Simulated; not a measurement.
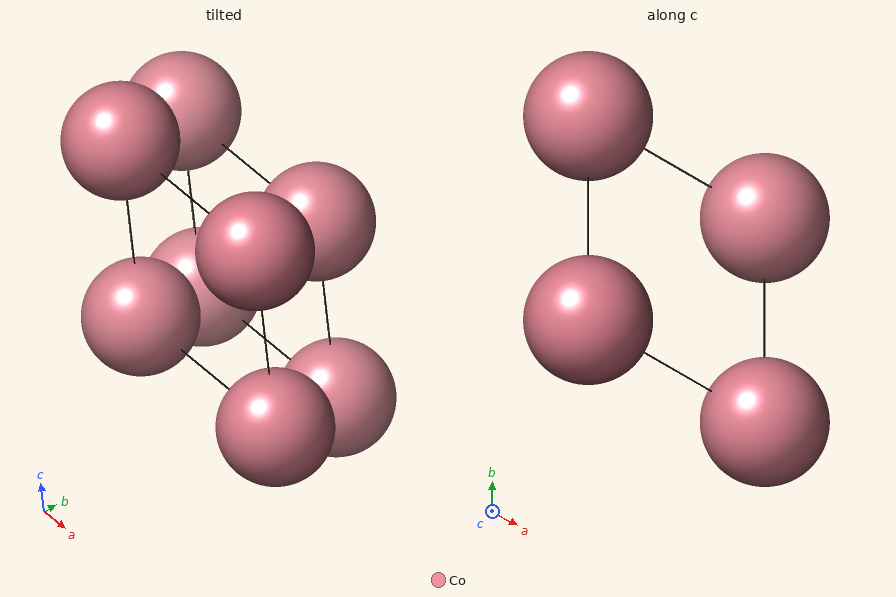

An orthographic spheres-only view of the structure, slightly off an axis and along the c axis. Thin lines show the simulation cell, with boundary atoms drawn in all their periodic places.

This input was run:
```yaml
crystal:
  lattice:
    - [-1.3988693441, 1.3988693441, 1.3988693441]
    - [1.3988693441, -1.3988693441, 1.3988693441]
    - [1.3988693441, 1.3988693441, -1.3988693441]
  atoms:
    - { symbol: Co, position: [0.0, 0.0, 0.0] }
basis:
  ecutwfc: 500
  ecutrho_ratio: 4
kpoints:
  mp_grid: { grid: [20, 20, 20] }
hamiltonian:
  xc: r2scan
scf:
  occupations: { method: gaussian, width: 0.05 }
output:
  forces: true
  stress: true
  eigenvalues: true
```

Method used: DFT r2SCAN, scalar-relativistic, plane waves, PAW. It ran with 500 eV cutoff, 20×20×20 k-mesh, Gaussian smearing of 0.05 eV, no spin polarisation (a spin-restricted run, not always the ground state).

### What is the band gap, if any?

No gap: in this calculation bands cross the Fermi level.

### Is the cell compressed or stretched against its equilibrium volume?

The computed pressure is -17.5 GPa (stretched: it would shrink).

The starting point was a structure type filled with this element by a generator (whether the element takes this form wasn't checked). Earlier steps of the study may have refined or changed the cell and positions. The program was used for an electronic-structure calculation on it.

At this level of theory the cell isn't at rest (stretched, at -18 GPa), so its distances can differ from those at equilibrium, the more so the softer the solid.

Timing: the r2SCAN single point behind this took 4.8 s of wall time on 2 threads (processor not recorded). The program was a development build.
